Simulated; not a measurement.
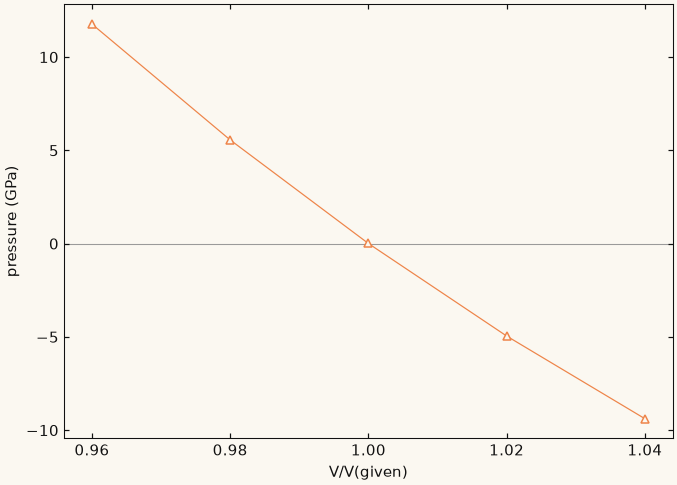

How it was computed, with an electronic-structure code: periodic Kohn-Sham DFT of a crystal at fixed atoms, scaled to the stated factor times the given cell; pressure positive in compression. Level: PBE.

```csv
setting,value
method,frozen-core PAW
relativity,scalar
k mesh,14×14×14
occupations,Fermi–Dirac
smearing width,0.08 eV
wave cutoff,420 eV
PAW set,soft_2
```

Cell as given: a = 3.215 Å, b = 3.215 Å, c = 3.215 Å, α = 60.00°, β = 60.00°, γ = 60.00°; 2 atoms.

Caption: Pressure against V/V(given) for RuN, space group F-43m (No. 216) (cell built by us, not taken from a database).

V(given) is 11.75 Å³/atom.

The pressure falls from 11.8 GPa at V/V(given) 0.96 to −9.4 GPa at 1.04, and changes sign near 1.00. The volume at zero pressure from a fit of the pressures is 11.8 Å³/atom. The bulk modulus from that fit is 263 GPa.

Cost: 5 timed runs behind this (inputs of 2 atoms) took 4.8 to 25 s of wall time each (median 5.2 s), on one thread of Arm Neoverse V1. The hosts were shared, so the times are rough. The program was a development build.
